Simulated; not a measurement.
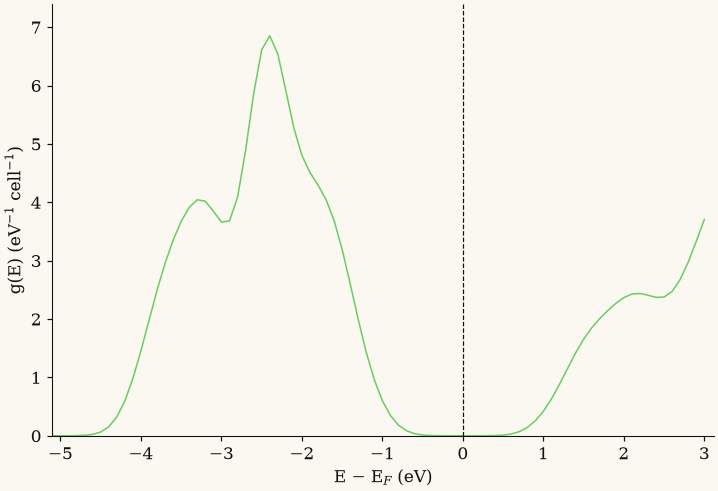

Density of states. Energies are counted from the Fermi level. The DOS curve is built from the levels of the k mesh with Gaussians 0.55 eV wide, which also blur the band edges; ripples of that width can come from the mesh.

System: KYSe2, space group R-3m, 4 atoms in the primitive cell, relaxed with r2SCAN; a = 4.200 Å, c = 22.831 Å (hexagonal axes).

Method: PBE, built-in PAW set, no spin polarisation, no spin-orbit coupling, 8×8×8 k mesh, 420 eV cutoff.

Q: Is there a gap at the Fermi level, and how wide?

A: There is a gap; over the k points computed it is 1.94 eV (indirect; the smallest direct gap on the k mesh is 2.73 eV).

Q: Where is the tallest peak of the filled states in the window?

A: Within the window shown, the tallest peak of the filled states lies 1.4 eV under the valence-band top, at about 6.9 states per eV and cell.

Spin-orbit coupling is left out, which matters for Se. LDA, GGA and most meta-GGA functionals understate gaps. The cell was built by a generator and needn't be a form met in nature.

Timing: the PBE band structure behind this (4 atoms in its input) took 19 s of wall time on 2 threads of AMD EPYC (Zen 3). Launch command: `dft run input.yaml --threads 2 --pin off --max-ram 2211MiB --backend cpu --events-out ev --progress --plain --runs-dir out`. The host was shared, so the time is rough. The program was a development build.
